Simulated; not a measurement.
# Single-point calculation, with input and output: LaSe

- system: LaSe (Pm-3m, 2 atoms in the cell)
- method: DFT PBEsol, scalar-relativistic, plane waves, PAW, no spin polarisation

The structure was built on a prototype by a generator; it need not be a known phase.

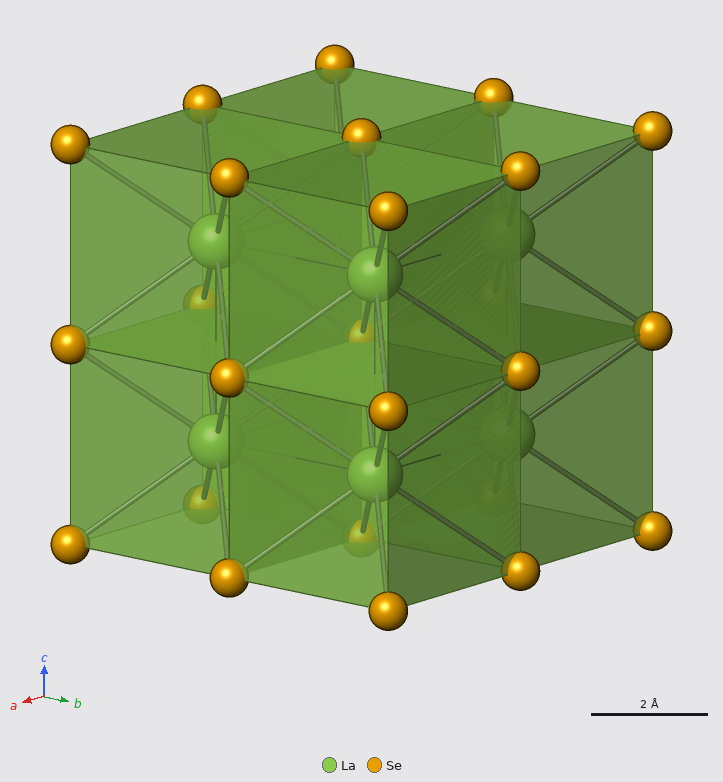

**Figure 1.** The structure (polyhedral view of the cell of the calculation, seen at an oblique angle; polyhedra are completed across the faces of the cell).

Input file
```yaml
crystal:
  lattice:
    - [3.5857747203, 0.0, 0.0]
    - [0.0, 3.5857747203, 0.0]
    - [0.0, 0.0, 3.5857747203]
  atoms:
    - { symbol: La, position: [0.0, 0.0, 0.0] }
    - { symbol: Se, position: [0.5, 0.5, 0.5] }
basis:
  ecutwfc: 420
  ecutrho_ratio: 4
kpoints:
  mp_grid: { grid: [8, 8, 8] }
hamiltonian:
  xc: pbesol
scf:
  occupations: { method: gaussian, width: 0.05 }
output:
  forces: true
  stress: true
  eigenvalues: true
```

Machine: 4 threads of an Arm (aarch64) CPU, shared host.

Log
```
Engine: dft, aarch64-unknown-linux-gnu
Pseudopotentials: kind: paw
Pseudopotential: La, paw, valence charge 11, recommended cutoff 420 eV (normal), La.paw
Pseudopotential: Se, paw, valence charge 16, recommended cutoff 420 eV (normal), Se.paw
Functional definition: PBEsol
  exchange = pbesol_x
  correlation = pbesol_c
Crystal: 2 atoms, lattice volume = 46.105 Å³
Basis set: ecut = 420 eV, 895 PW (Γ), exchange–correlation on 48×48×48 points (8 copies of the dense FFT grid, shifted against one another)
Bands: 18, of which v1, the nominal top of the filled ones, is band 14 counted from 1 (13 counted from 0)
Symmetry: 48 space group operations
Space group: Pm-3m (ITA 221), of the structure as read, at distance tolerance 3.6e-5 Å
k-points: 35 of 512
Non-local potential: La, projectors of the file, l = 0: 3, l = 1: 2, l = 2: 2, l = 3: 3
Non-local potential: Se, projectors of the file, l = 0: 2, l = 1: 2, l = 2: 3, l = 3: 1
PAW form: soft (Blöchl's): semilocal exchange-correlation on the pseudo side does not see the compensation charge
PAW frozen core: La, regenerated for the run's functional, and the local potential with it (the file was generated under x = pbe(κ = 0.804, μ = 0.2195149727645171), c = pbe(β = 0.06672455060314922))
PAW frozen core: Se, regenerated for the run's functional, and the local potential with it (the file was generated under x = pbe(κ = 0.804, μ = 0.2195149727645171), c = pbe(β = 0.06672455060314922))
PAW one-centre angular grid: La, 590 points (default); XC on 64 Gauss nodes
PAW one-centre angular grid: Se, 590 points (default); XC on 64 Gauss nodes
Initial density: superposition of atomic densities (neutral atoms: chi_scale 0, normalization atom), corrected by the library's trained network
Initial wavefunctions: pseudopotential atomic-orbital guess
Functional: x = pbesol(κ = 0.804, μ = 0.12345679012345678), c = pbesol(β = 0.046)
SCF iter   1: F=—  HF=-11589.103675 eV  |F-HF|=—  |Δ(HF+E_count)|=         —  Δρ=3.51e-3  dr2=6.04e-3  ethr=1.77e-3  ⟨swp⟩=4.6  Hψ=2522  notcnv=0
preconditioner: auto → Kerker (q_TF=auto, 2.496 Å⁻¹)  [metal: Δε(μ)=0.064 eV  Ē_g=11.674 eV  σ=0.050 eV  W_gap=0.47  n_scr=18 (ndim 8)  ℏωp=21.2 eV  f_vac=0.000  D(μ)=2.53/eV (n_scr^D=26)]
SCF iter   2: F=—  HF=-11589.102838 eV  |F-HF|=—  |Δ(HF+E_count)|=   8.37e-4  Δρ=2.11e-3  dr2=2.02e-3  ethr=2.24e-5  ⟨swp⟩=2.1  Hψ=1337  notcnv=0  defer=12
SCF iter   3: F=—  HF=-11589.102693 eV  |F-HF|=—  |Δ(HF+E_count)|=   1.45e-4  Δρ=4.06e-4  dr2=5.89e-5  ethr=7.50e-6  ⟨swp⟩=2.6  Hψ=1133  notcnv=0  defer=12
SCF iter   4: F=—  HF=-11589.102726 eV  |F-HF|=—  |Δ(HF+E_count)|=   3.24e-5  Δρ=1.45e-4  dr2=1.24e-5  ethr=2.18e-7  ⟨swp⟩=2.1  Hψ=1104  notcnv=0  defer=12
SCF iter   5: F=—  HF=-11589.102699 eV  |F-HF|=—  |Δ(HF+E_count)|=   2.69e-5  Δρ=6.17e-5  dr2=1.41e-6  ethr=4.60e-8  ⟨swp⟩=2.1  Hψ=1086  notcnv=0  defer=12
SCF iter   6: F=—  HF=-11589.102699 eV  |F-HF|=—  |Δ(HF+E_count)|=   4.16e-7  Δρ=1.57e-5  dr2=1.06e-7  ethr=5.23e-9  ⟨swp⟩=2.0  Hψ=1084  notcnv=0  defer=12
SCF iter   7: F=-11589.102699 eV  HF=-11589.102699 eV  |F-HF|=8.91e-11  |Δ(HF+E_count)|=   3.79e-8  Δρ=2.99e-6  dr2=3.52e-9  ethr=3.70e-10  ⟨swp⟩=6.0  Hψ=2432  notcnv=0
the search or the solves at the SCF's close seem to have found levels that the self-consistency loop had missed (the run counts 1). By its estimate they hold under 1e-12 electrons; where the run keeps them, the occupations were computed again with them
SCF 1 converged in 7 iterations: F = -11589.102699 eV  dr2 = 3.52e-9
  greatest PAW one-centre occupation: 1.000 electrons in one spin orbital (limit 2), on the Se atom at site 1 (counted from 0), in its partial waves of l = 2
SCF converged after 7 iterations
Free energy (F): -11589.102699 eV
Harris-Foulkes:  -11589.102699 eV  (|F-HF|=8.91e-11)
Internal energy: -11589.099552 eV  (E = F + TS)
E sigma→0 (E₀):  -11589.101125 eV
Entropy (-TS):   -0.003147 eV (-1.573 meV/atom)
Fermi energy:    14.767915 eV
--- Per-component energies (eV) ---
  E_band       = -300.018751
  E_kinetic    = 317.697345
  E_local      = -2486.303732  (includes V_loc(G=0)·N_el)
  E_nonlocal   = -496.147628
  E_hartree    = 1230.773567
  E_xc         = -245.342599
  E_vxc        = -250.253901  (∫ρ·V_xc dr)
  E_paw        = -7196.408788  (= ΣΔE_a)
  E_vpaw       = 153.442982  (= ΣTr[D̂ρ^β])
  E_aug_tail   = -0.000588  (compensation charges beyond the density's cutoff)
  E_ewald      = -2714.545088
  E_core_change = 1.177960  (= ΣΔE_core)
  E_smearing   = -0.003147  (= −TS)
  E_closure    = -0.000000  (closes the sum)
  Σ components = -11589.102699   (vs F -11589.102699, Δ=0.00e0)
--- Forces (eV/Å), atoms counted from 1 ---
  atom   1  La    -0.00000000     0.00000000     0.00000000
  atom   2  Se    -0.00000000    -0.00000000     0.00000000
  max |Σ_I F_I| component: 2.50e-30 eV/Å
--- Stress (GPa, compression-positive) ---
        4.693621      -0.000000       0.000000
        0.000000       4.693621       0.000000
        0.000000       0.000000       4.693621
  P = ⅓ Tr σ = 4.6936 GPa (46.936 kbar)
--- Band table (eV; the first three rows and the last of 35) ---
  k-point 0: bands = ["-33.4271", "-33.4271", "-33.4271", "-33.4228", "-33.4228", "-18.2112", "-1.4903", "-1.4903", "-1.4903", "0.4082", "12.7569", "12.7569", "12.7569", "13.0117", "13.0117", "16.5013", "16.5013", "16.5013"]
  k-point 1: bands = ["-33.4271", "-33.4271", "-33.4271", "-33.4228", "-33.4226", "-18.1928", "-1.8755", "-1.4658", "-1.4658", "0.7620", "11.6636", "12.6041", "12.6041", "13.1301", "13.8915", "16.4385", "16.4945", "16.4945"]
  k-point 2: bands = ["-33.4272", "-33.4272", "-33.4271", "-33.4228", "-33.4221", "-18.1477", "-2.5470", "-1.4058", "-1.4058", "1.3956", "10.2375", "12.2376", "12.2376", "13.4628", "15.2090", "16.2382", "16.4924", "16.4924"]
  k-point 34: bands = ["-33.4278", "-33.4278", "-33.4278", "-33.4207", "-33.4207", "-17.8557", "-2.2711", "-2.2711", "-2.2711", "1.8059", "8.7202", "8.7202", "8.7202", "16.5830", "16.5830", "16.5830", "16.8835", "16.9055"]
```

Summary

```json
{"quantity": "outcome", "value": "converged"}
{"quantity": "space group (tolerance 0.01 Å)", "value": "Pm-3m (221)"}
{"quantity": "electrons treated", "value": "27"}
{"quantity": "free energy", "value": "−11589.1027 eV"}
{"quantity": "Fermi energy", "value": "14.768 eV"}
{"quantity": "pressure", "value": "4.69 GPa"}
{"quantity": "largest force (length of the vector)", "value": "under 0.001 eV/Å"}
{"quantity": "wall time", "value": "1.4 s (CPU time 3.9 s)"}
{"quantity": "peak memory", "value": "0.36 GiB"}
```
